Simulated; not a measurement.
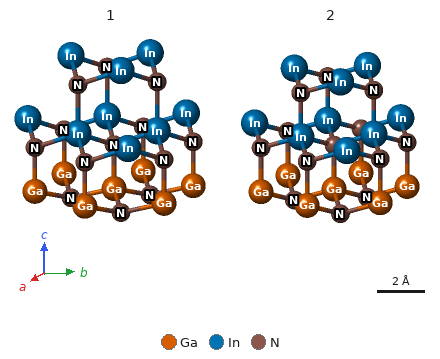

Two geometries of a crystal of In₂GaN₃ (a generated structure, set up in P3m1), drawn at one scale. One is the start of a relaxation, the other its converged end. A ball-and-stick model of the atoms within 4.2 Å of the atom that moves most (axes of the cell of the calculation), seen slightly off an axis.

Computed with an electronic-structure code, DFT, PBE, plane waves, PAW. Settings: plane-wave cutoff 420 eV; k-point mesh 12 × 12 × 4; occupations fermi dirac; smearing width 0.02 eV; no spin polarisation; cell and atoms relaxed; force threshold 0.005 eV/Å.

**Which geometry has the lower energy?**

Structure 1 is the relaxed one. After 8 accepted moves (10 points after the start) the energy has fallen by 570 meV per atom. The largest force component goes from 3.8 to 0.0025 eV/Å. Pressure: 61.80 GPa at the start and 0.01 GPa at the end. The SCF was repeated twice at an unchanged geometry on a basis and grid sized afresh for the cell, which shifted the energy by 22.7 meV per atom at most. An N atom moves most relative to the cell: 0.15 Å along −c. Largest moves by element: N 0.15 Å, In 0.07 Å, Ga 0.03 Å. The volume changes by +28.0 %, with a = b 3.186 → 3.453 Å (+8.4 %), c 7.803 → 8.503 Å (+9.0 %). Some distances before and after: In–N 1.951 → 2.197 Å, In–N 1.951 → 2.168 Å, In–N 1.951 → 2.146 Å, Ga–N 1.951 → 2.078 Å. Among the angles between lasting bonds that change: N–Ga–N 109.5° → 106.4°, Ga–N–In 109.5° → 106.4°, Ga–N–Ga 109.5° → 112.3°. The space group stays P3m1 (No. 156).

Run time: the PBE relaxation behind this (6 atoms in its input) took 38 s of wall time on 4 threads of Arm Neoverse V2, with a peak memory of 0.51 GiB. Launch command: `dft run input.yaml --threads 4 --pin off --max-ram 6451MiB --backend cpu --events-out ev --progress --plain --runs-dir out`. The host was shared, so the time is rough. The program was a development build.
